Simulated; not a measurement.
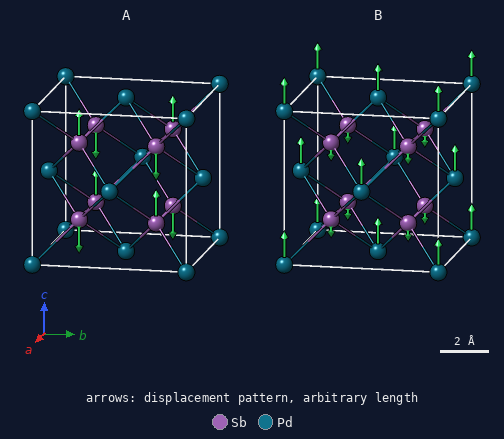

Modes of a crystal of Sb2Pd (a generated structure), space group Fm-3m (No. 225), at the zone centre (one member of each degenerate set). The green arrows are the displacements of the atoms (eigenvector over the root of the mass), of arbitrary overall length and sign. Style: ball-and-stick. Shown: the conventional cell (4 times the calculation's cell), slightly off an axis. Lengths and directions refer to the drawn axes.

All numbers below come from DFT PBE, scalar-relativistic, plane waves, PAW.

The frequencies depend somewhat on the k-mesh and the smearing.

Q: Which are infrared-active and which Raman-active?

A: A is T₂g, Raman-active by symmetry (108 cm⁻¹). B is T₁u, infrared-active by symmetry (115 cm⁻¹). The crystal has a centre of inversion, so no mode is both. In a metal the free carriers screen the infrared response.

Time and hardware: the PBE phonon run behind this took 98 s on one thread of Arm Neoverse V2, with a peak memory of 1.2 GiB. The host was shared, so the time is rough. The program was a development build.
